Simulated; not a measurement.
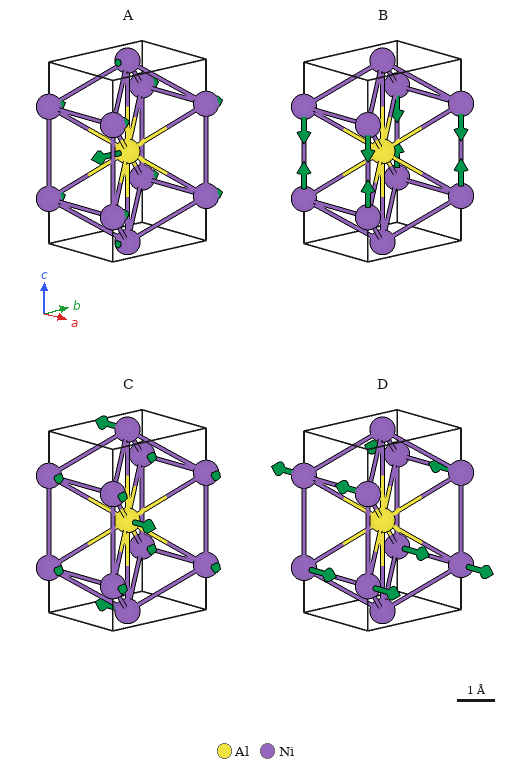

Four optical modes of crystalline AlNi3 (a generated structure) at the zone centre, in no order. The green arrows give the relative displacements of the atoms. Style: ball-and-stick. Shown: the cell of the calculation, from a free direction.

Method: DFT PBE, scalar-relativistic, plane waves, PAW. Settings: plane-wave cutoff 420 eV; k-point mesh 20 × 14 × 10; occupations fermi dirac; smearing width 0.15 eV; no spin polarisation.

The frequencies depend somewhat on the k-mesh and the smearing.

Order them from the lowest to the highest frequency (imaginary ones first).

D (157 cm⁻¹), C (182 cm⁻¹), B (244 cm⁻¹), A (314 cm⁻¹). D, B₂g: The Al and Ni (1f) atoms stay at rest; all motion is along a; atoms of one kind move against one another, with no net shift of their sublattice. C, B₃u: The Ni (1f) sublattice moves against the Al and Ni (2q) sublattices, along a; the kinetic energy is shared as Ni 78 %, Al 22 %. B, A_g: The Al and Ni (1f) atoms stay at rest; all motion is along c; atoms of one kind move against one another, with no net shift of their sublattice. A, B₂u: The Al and Ni (1f) sublattices move against the Ni (2q) sublattice, along b; the kinetic energy is shared as Al 67 %, Ni 33 %. The crystal is metallic in this run.

Limits of the set-up: an element that often carries a moment was run without spin polarisation.

Cost: the PBE phonon run behind this needed 68 min of wall time on 4 threads of AMD EPYC (Zen 3), with a peak memory of 4.3 GiB. The command was `dft run input.yaml --threads 4 --pin off --max-ram 8192MiB --backend cpu --events-out ev --progress --plain --runs-dir out`. The host was shared, and the program was a development build.
